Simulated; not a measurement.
```xyz
12
Lattice="2.8703 0.0000 2.8703 -2.8703 2.8703 0.0000 -11.4813 -11.4813 11.4813" Properties=species:S:1:pos:R:3 pbc="T T T"
Tm   -2.8704    0.0000    2.8703
Tm   -5.7406   -5.7406    5.7406
Tm   -8.6109   -8.6109   11.4812
S    -2.8703   -2.8703    2.8703
S    -5.7406   -5.7406    8.6109
S   -11.4813   -8.6110   11.4813
Tm    0.0000    0.0000    0.0000
Tm   -2.8703   -2.8703    5.7406
Tm   -8.6110   -5.7407    8.6110
S     0.0001    0.0000    2.8703
S    -5.7407   -2.8703    5.7407
S    -8.6110   -8.6110    8.6110
```

Space group Fm-3m; started from the rocksalt prototype, which need not be the ambient phase; the SCF solution may not be the lowest one; Hubbard U of 6 eV on Tm f only; spin-polarised.

These are results of DFT PBE+U, scalar-relativistic, plane waves, PAW, not measurements.

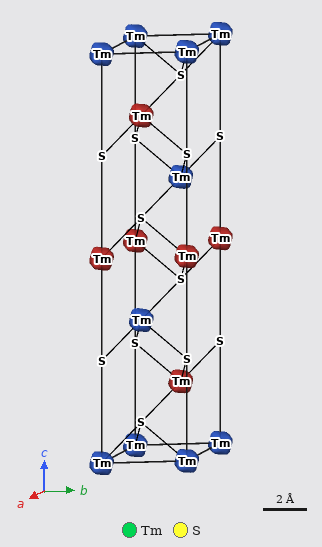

TmS. Isosurfaces of the magnetisation density (up minus down) at +0.3 (red) and −0.3 e/Å³ (blue), seen slightly off an axis. Sticks mark near contacts.

Core electrons are frozen (PAW), and the valence fields are smoothed inside the atomic spheres.

Where is the spin, and how is it ordered?

Answer. The largest spin moments sit on Tm: +1.0 μB (×3) and −1.0 μB (×3) in one cell of 12 atoms: antiferromagnetic in this solution, which needn't be the ground state, with some nearest magnetic neighbours parallel and some opposed. The cell of the calculation (4 atoms) carries 0.0 μB of net spin moment.

Cost: the PBE+U single point behind this (4 atoms in its input) needed 19 s on 2 threads of Arm Neoverse V2, with a peak memory of 0.83 GiB. The command was `dft run input.yaml --threads 2 --pin off --max-ram 2662MiB --backend cpu --events-out ev --progress --plain --runs-dir out`. The host was shared with other jobs. The program was a development build.
